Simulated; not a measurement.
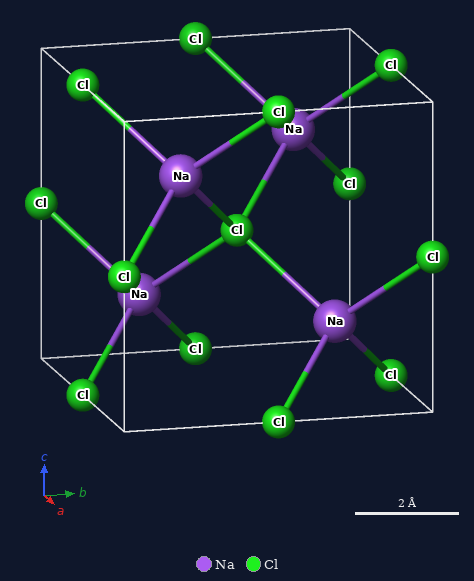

Normal modes of solid NaCl (a generated structure), at the zone centre. The picture is a ball-and-stick view of the conventional cell (4 times the calculation's cell), seen slightly off an axis. Lengths and directions refer to the drawn axes.

These are results of an electronic-structure code, DFT PBE, scalar-relativistic, plane waves, PAW, not measurements.

Input file:
```yaml
crystal:
  lattice:
    - [0.0, 3.1272075937, 3.1272075937]
    - [3.1272075937, 0.0, 3.1272075937]
    - [3.1272075937, 3.1272075937, 0.0]
  atoms:
    - { symbol: Na, position: [0.75, 0.75, 0.75] }
    - { symbol: Cl, position: [0.5, 0.5, 0.5] }
basis:
  ecutwfc: 420
kpoints:
  mp_grid: { grid: [8, 8, 8] }
hamiltonian:
  xc: pbe
scf:
  occupations: { method: fixed }
output:
  eigenvalues: true
phonons:
  method: dfpt
  dielectric: true
  rigid_motions: translations
  eigenvectors: true
  qmesh: [4, 4, 4]
  temperatures: { t_max: 1000, t_step: 100 }
  qpath:
    path:
      - [[0.0, 0.0, 0.0], [-0.5, -0.5, 0.0], [-0.375, -0.375, 0.25]]
      - [[-0.375, 0.0, 0.375], [0.0, 0.0, 0.0], [0.0, 0.0, 0.5], [-0.5, -0.25, 0.25], [-0.5, -0.5, 0.0]]
    npoints: 8
```

Launched with:
```bash
dft run input.yaml --threads 1 --pin off --max-ram 2048MiB --backend cpu --events-out ev --progress --plain --runs-dir out
```

Frequencies are those without the non-analytic (LO–TO) term.

> List the optical modes.

The calculation's cell holds 2 atoms, so there are 3 optical modes, in 1 level. The optical modes span T₂. No level is unstable.

```csv
level,symmetry,frequency (cm⁻¹),activity
1,T₂,185,infrared- and Raman-active
```

The modes drawn as arrows (one member of each degenerate set):

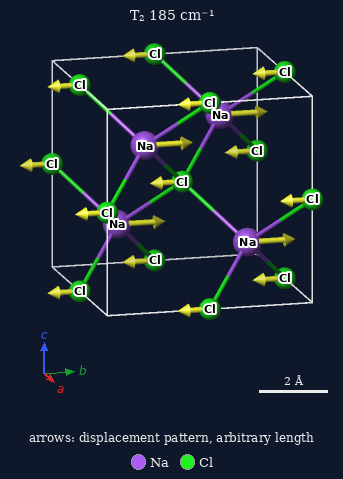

The PBE phonon run behind this took 4.6 min of wall time on one thread of Arm Neoverse V2, with a peak memory of 1 GiB. The host was shared with other jobs. The program was a development build.
